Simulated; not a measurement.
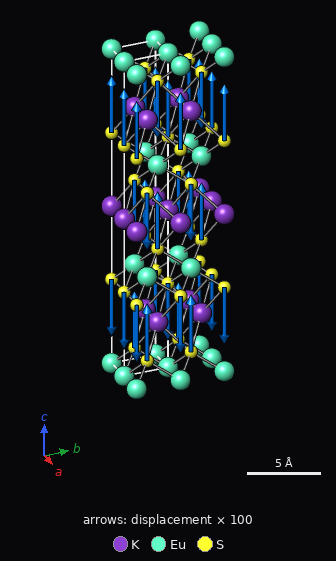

This is a relaxation of a crystal of KEuS2 (built on the NaFeO2 type) (coarse preliminary run). The starting structure is drawn; blue arrows show the displacements (the part carried along by the change of the cell is left out), 100 times their true length.

Style: ball-and-stick. Shown: the conventional cell (3 times the calculation's cell), repeated 2 × 2 × 1 with one cell outlined, slightly off an axis. Lengths and directions refer to the drawn axes.

Method: DFT PBE+U, scalar-relativistic, plane waves, PAW.

Input
```yaml
crystal:
  lattice:
    - [2.0405335323, 1.1781025842, 7.4079153853]
    - [-2.0405335323, 1.1781025842, 7.4079153853]
    - [0.0, -2.3562051683, 7.4079153853]
  atoms:
    - { symbol: K, position: [0.5, 0.5, 0.5] }
    - { symbol: Eu, position: [0.0, 0.0, 0.0], spin: 6.76 }
    - { symbol: S, position: [0.2667, 0.2667, 0.2667] }
    - { symbol: S, position: [0.7333, 0.7333, 0.7333] }
basis:
  ecutwfc: 420
  ecutrho_ratio: 4
kpoints:
  mp_grid: { grid: [6, 6, 6] }
hamiltonian:
  xc: pbe
  hubbard: { sites: [{ species: Eu, l: f, u_eff: 6.0 }] }
scf:
  occupations: { method: gaussian, width: 0.05 }
  lower_state_search: "off"
output:
  forces: true
  stress: true
  eigenvalues: true
  populations: true
magnetization:
  spin_polarized: true
relax:
  f_tol: 0.04
  max_steps: 40
  cell: { stress_tol: 0.4, fix: [volume] }
checkpoint:
  read: start.run
  write: ck
  compress: false
  write_wavefunctions: false
  write_every: 100000
```

Run as
```bash
dft run input.yaml --threads 2 --pin off --max-ram 2662MiB --backend cpu --events-out ev --progress --plain --runs-dir out
```

Describe the change and its energy.

Over 3 accepted moves (4 points after the start) the energy falls by 35.1 meV per cell of the calculation. Largest force component: 0.28 eV/Å at the start, 0.0005 eV/Å at the end. Pressure: 2.02 GPa at the start and 1.43 GPa at the end. At 1 point the geometry stayed and the basis and grid were re-selected for the new cell (energy shift of less than 0.05 meV per cell of the calculation at most each time). The largest moves relative to the cell, 0.041 Å, are those of S3 and S4. S4 goes along +c. Eu and K stay in place. The drawn cell changes at constant volume: a = b 4.081 → 4.151 Å (+1.7 %), c 22.224 → 21.484 Å (−3.3 %). Some distances before and after: K1–S3 3.239 → 3.192 Å, Eu2–S3 2.783 → 2.813 Å. Among the angles between lasting bonds that change: K1–S4–K1 78.1° → 81.1°, S3–K1–S4 101.9° → 98.9°, S3–K1–S3 78.1° → 81.1°. The space group stays R-3m (No. 166). The run took 20 s on 2 threads of Intel(R) Xeon(R) 6975P-C (Granite Rapids), on a shared host, peak memory 0.64 GiB.
